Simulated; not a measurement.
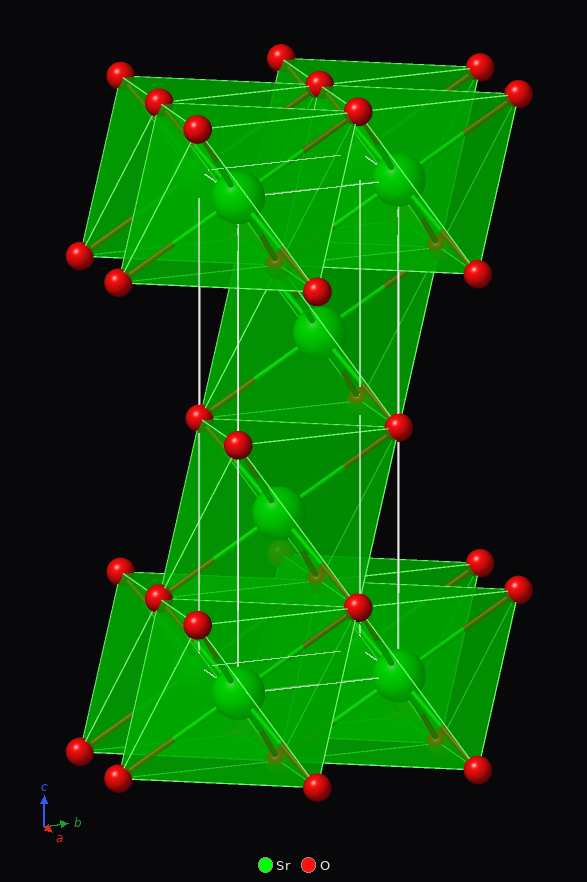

View slightly off an axis, drawn as a polyhedral model. The conventional unit cell is outlined; an atom on or near a face, edge or corner is repeated at each equivalent position. Some atoms of the next cells are drawn as well.

SrO, space group R-3m (No. 166), a = 3.721 Å, b = 3.721 Å, c = 8.815 Å, α = 90.00°, β = 90.00°, γ = 120.00°. Its origin is a structure type filled with these elements by a generator (whether the compound takes this form wasn't checked). The cell was then strained or its atoms displaced on purpose. The program was used for an electronic-structure calculation on it.

This one geometry was computed with an electronic-structure code (DFT, plane waves, PAW) at four levels of theory: r2SCAN, r2SCAN with spin-orbit coupling, PBE and HSE06. It was relaxed with r2SCAN and then strained.

Q: Which level gives the highest pressure at this volume, and what does that say about its equilibrium volume?

A: Highest: PBE (-0.5 GPa), which points to the largest equilibrium volume. Lowest, with the smallest volume: r2SCAN (-2.3 GPa), r2SCAN with spin-orbit coupling (-2.3 GPa) and HSE06 (-2.6 GPa). Levels within 0.5 GPa of each other can't be told apart.

Q: How does the band gap change with the level of theory?

A: PBE: a gap of 3.27 eV, indirect; r2SCAN with spin-orbit coupling: a gap of 3.75 eV, indirect; r2SCAN: a gap of 3.75 eV, indirect; HSE06: a gap of 4.74 eV, indirect.

Q: Collect the results in a table.

A:
| level | cutoff (eV) | k-mesh of the run's cell | gap (eV) | pressure (GPa) |
| --- | --- | --- | --- | --- |
| r2SCAN | 500 | 8×8×8 | 3.75 | -2.3 |
| r2SCAN with spin-orbit coupling | 500 | 8×8×8 | 3.75 | -2.3 |
| PBE | 420 | 8×8×8 | 3.27 | -0.5 |
| HSE06 | 420 | 6×6×6 | 4.74 | -2.6 |

Gaps are taken on the k-mesh, the band path or extra points of each run.

Cost: 4 timed runs behind this (inputs of 2 atoms) needed 0.98 to 10 s of wall time each, on 2 threads of AMD EPYC 7R13 (Zen 3), plus one NVIDIA H100 GPU for 2 of the runs. Of these: PBE single point, 0.98 s on 2 threads; r2SCAN single point, 1.8 s on 2 threads; HSE06 single point, 10 s on one NVIDIA H100 GPU, with 2 threads. Each time covers all that its run computed. The hosts were shared, so the times are rough. The program was a development build.
